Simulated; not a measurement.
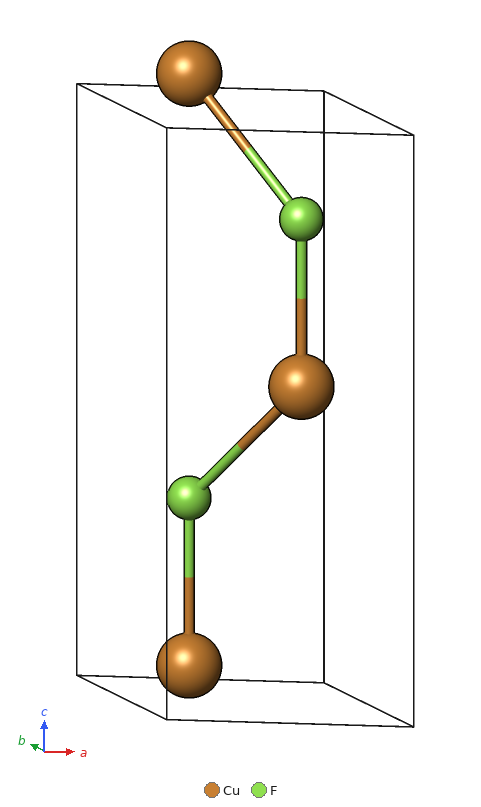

The structure above is drawn in ball-and-stick style and viewed slightly off an axis. The parallelepiped is the conventional unit cell.

CuF, space group P6_3mc (No. 186), a = 2.79 Å, b = 2.79 Å, c = 6.72 Å, α = 90.00°, β = 90.00°, γ = 120.00°.

Computational set-up: unnamed code, DFT, HSE06, plane waves, PAW, an energy cutoff of 420 eV, k-point mesh 6×6×2, Fermi-Dirac smearing of 0.02 eV, no spin polarisation.

**What does the calculation say: metal or gapped?**

A semiconductor at this level, with a gap of 1.64 eV, indirect; the smallest direct gap is 2.34 eV.

**How far is the cell from zero pressure?**

The computed pressure is 3.7 GPa (compressed: it would expand). The stress isn't hydrostatic: its largest component is 5.2 GPa in size.

Its origin is a structure type filled with these elements by a generator (whether the compound takes this form wasn't checked). Earlier steps of the study may have refined or changed the cell and positions. A calculation with the program used it as input.

The HSE06 single point behind this (4 atoms in its input) took 15 s of wall time on 4 threads (processor not recorded). Launch command: `dft run input.yaml --threads 4 --pin off --max-ram 3686MiB --backend cpu --events-out ev --progress --plain --runs-dir out`. The program was a development build.
